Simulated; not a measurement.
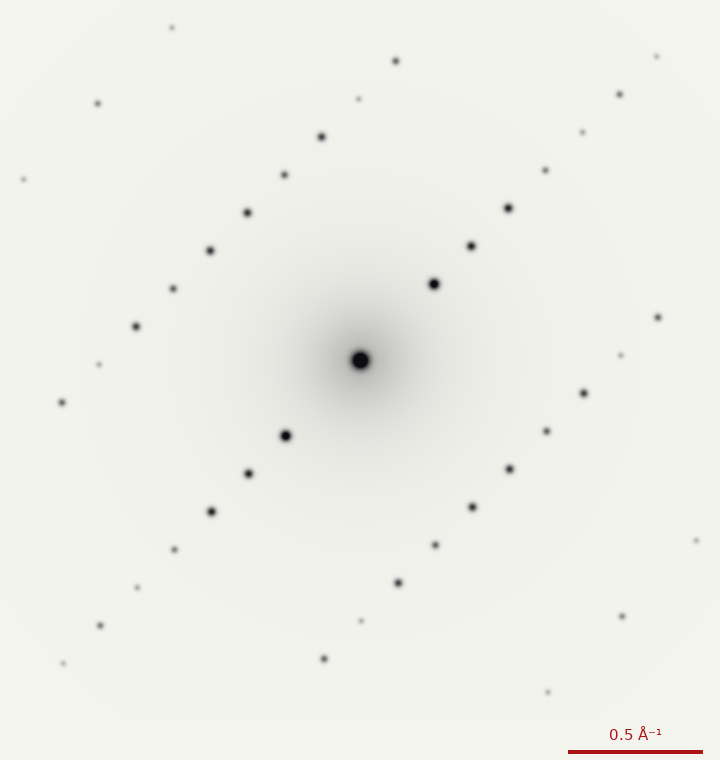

Kinematic zone-axis pattern, calculated for 200 keV electrons with B = 0.8 Å².

Read the repeat vectors of the pattern off the scale bar.

Answer. The spots form a centred rectangular net whose two shortest vectors correspond to d = 5.03 Å and 1.44 Å, 81.8° apart.

What is the point symmetry of the pattern, intensities included?

Answer. 2mm. A zero-layer kinematic pattern is always centrosymmetric (Friedel's law).

What was simulated?

Answer. This cannot be fixed from one zone alone; the pattern is [102] of Ti2O, space group Ibam (No. 72), a = 3.016 Å, b = 10.052 Å, c = 5.510 Å. The net vectors are 0 2 0 (itself too weak to see) and 2 1 -1. Structure: coordinates from a relaxation with DFT PBE, scalar-relativistic, plane waves, PAW; the starting structure was generated, so it need not be a known form of this composition.

Cost: the PBE cell relaxation behind this (6 atoms in its input) needed 5 min on one thread (processor not recorded). The program was a development build.
